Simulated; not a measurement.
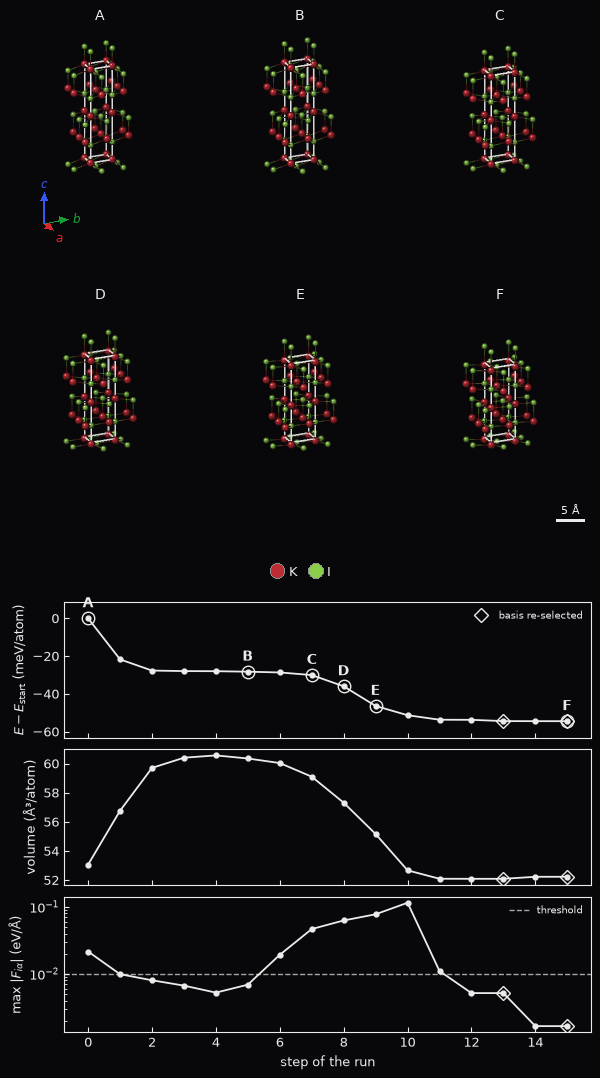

Frames of a relaxation of a crystal of KI (built on the 4H polytype type), marked on the history of the run. Style: ball-and-stick. Shown: the cell of the calculation, slightly off an axis.

All numbers below come from DFT, PBEsol, plane waves, PAW. Set-up: plane-wave cutoff 420 eV; k-point mesh 6 × 6 × 2; occupations fermi dirac; smearing width 0.03 eV; no spin polarisation; cell and atoms relaxed; force threshold 0.01 eV/Å; at most 120 steps.

What happens along the run?

The largest moves relative to the cell, 0.50 Å, are those of I atoms. Largest moves by element: I 0.50 Å, K 0.48 Å. Cell: a = b 5.314 → 5.914 Å (+11.3 %), c 17.357 → 13.794 Å (−20.5 %). Volume −1.6 %. Among the contacts that change: I–K 5.424 → 3.442 Å, I–K 3.254 → 3.489 Å, I–K 3.254 → 3.456 Å, I–K 3.254 → 3.415 Å. New near contacts form, among them: I–K (5.42 → 3.44 Å). Bond angles that change, for instance: K–I–K 109.5° → 88.1°, I–K–I 109.5° → 88.1°, I–K–I 109.5° → 91.1°. The space group stays P6_3mc (No. 186). Over 13 accepted moves (15 points after the start) the energy falls by 54.5 meV per atom. The largest force component goes from 0.022 to 0.0017 eV/Å. The pressure goes from 1.37 to 0.00 GPa. The SCF was repeated twice at an unchanged geometry on a basis and grid sized afresh for the cell, which shifted the energy by 0.7 meV per atom at most. Energy changes below include the shifts from bases selected anew. From step 0 to 5: K atoms move most (0.05 Å), volume +13.7 %, energy −28.2 meV per atom. From step 5 to 7: K atoms move most (0.14 Å), volume −2.1 %, energy −1.8 meV per atom. From step 7 to 8: K and I atoms move most (0.12 Å), volume −3.0 %, energy −6.0 meV per atom. From step 8 to 9: K atoms move most (0.13 Å), volume −3.7 %, energy −10.4 meV per atom. From step 9 to 15: I atoms move most (0.16 Å), volume −5.3 %, energy −8.1 meV per atom.

Time and hardware: the PBEsol relaxation behind this (8 atoms in its input) needed 1.9 min on 4 threads of Arm Neoverse V1, with a peak memory of 0.99 GiB. The command was `dft run input.yaml --threads 4 --pin off --max-ram 4608MiB --backend cpu --events-out ev --progress --plain --runs-dir out`. The host was shared, and the program was a development build.
